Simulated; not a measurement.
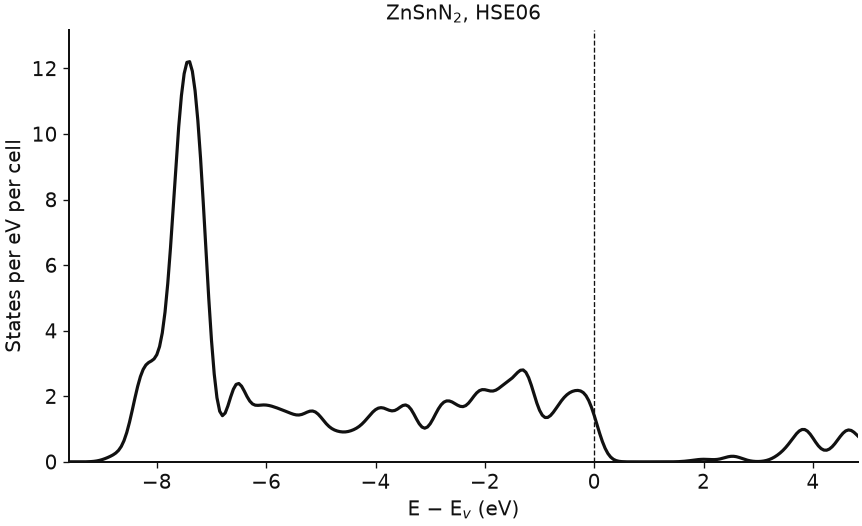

Write a caption that states what the plot shows.

Density of states of ZnSnN2, space group R-3m, 4 atoms in the cell, uniaxial (z) strain +2.0%. DFT, HSE06, plane waves, PAW, no spin polarisation, 6×6×6 k mesh, 420 eV cutoff. Energies are counted from the top of the valence band. The curve is built from the levels of the k mesh with Gaussians 0.4 eV wide, which also blur the band edges.

There is a gap; over the k points computed it is 1.82 eV. The upper group of valence states starts about 8.8 eV under the valence-band top, with a gap beneath it; it holds about 22 electrons a cell. Within the window shown, the tallest peak of the filled states lies 7.4 eV under the valence-band top, at about 12 states per eV and cell.

The HSE06 single point behind this (4 atoms in its input) took 88 s of wall time on 4 threads (processor not recorded). The program was a development build.
